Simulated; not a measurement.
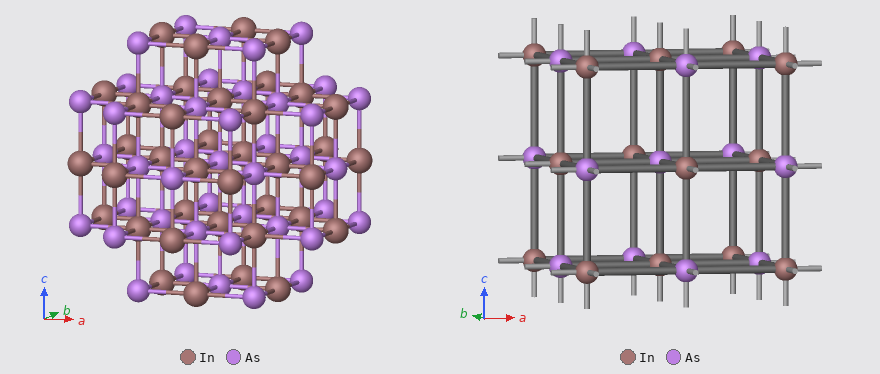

Left: the structure. Right: its underlying net. Nodes are coloured by element. Edges to nodes outside the piece are drawn as stubs.

System InAs (space group Fm-3m, No. 225); source of the atomic positions: the input geometry of an electronic-structure calculation (not necessarily at equilibrium); the starting structure was generated, so it need not be a known form of this composition.

Bonds are taken as As–In below 3.2 Å; no other contact counts. The graph is simplified in the usual way: terminal and isolated atoms are pruned, two-connected atoms become edges.

The result is a uninodal 6-connected, three-periodic net: In and As are 6-connected nodes. It is the pcu net, known from NaCl, ReO3 and the B-X framework of perovskite. It is a single net, without interpenetration.

```csv
node,links,point symbol,coordination sequence
In and As,6,4¹²·6³,6 18 38 66
```

Run time: the HSE06 single point behind this (2 atoms in its input) took 11 s of wall time on 4 threads of Arm Neoverse N1, with a peak memory of 0.77 GiB. The host was shared, so the time is rough. The program was a development build.
